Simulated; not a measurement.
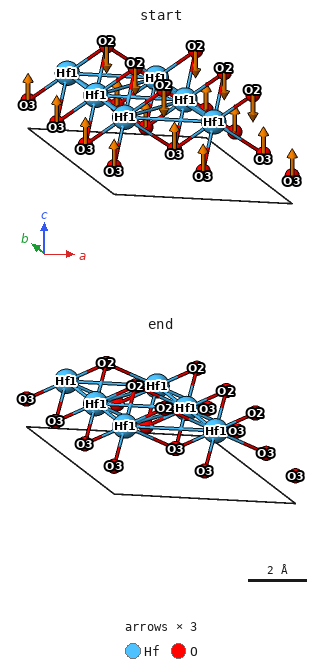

The structure of a slab of composition HfO2 (coarse preliminary run) before (top) and after (bottom) a relaxation, at one scale. The orange arrows give the displacements (the part carried along by the change of the cell is left out), magnified 3 times.

Style: ball-and-stick. Shown: the 2 × 3 repeat of the cell, outlined in the plane, without the vacuum, slightly off an axis.

Theory: DFT PBEsol, scalar-relativistic, plane waves, PAW. Set-up: plane-wave cutoff 420 eV; k-point mesh 6 × 6 × 1; occupations gaussian; smearing width 0.1 eV; no spin polarisation; cell and atoms relaxed; force threshold 0.05 eV/Å; at most 80 steps.

Q: Describe what moved and what it gained.

A: After 5 accepted moves (7 points after the start) the energy has fallen by 1.594 eV per cell of the calculation. The largest force component goes from 4.6 to 0.00025 eV/Å. At 2 points the geometry stayed and the basis and grid were re-selected for the new cell (energy shift of 8.2 meV per cell of the calculation at most each time). The largest moves, 0.34 Å, are those of O2 and O3. O2 goes along the normal (−c). Hf stays in place. In the plane the drawn cell goes a 6.320 → 6.438 Å (+1.9 %), b 9.481 → 9.656 Å (+1.9 %). Among the contacts that change: Hf1–O2 2.241 → 2.094 Å, Hf1–Hf1 3.160 → 3.219 Å. Among the angles between lasting bonds that change: Hf1–O2–Hf1 89.7° → 100.4°. The program noted that it reset the height of the cell.

Cost: a run of the PBEsol cell relaxation behind this (3 atoms in its input) took 7.1 s (wall time) on 4 threads of Arm Neoverse V2, with a peak memory of 0.54 GiB. Launch command: `dft run input.yaml --threads 4 --pin off --max-ram 11264MiB --backend cpu --events-out ev --progress --plain --runs-dir out`. The host was shared, so the time is rough. The program was a development build.
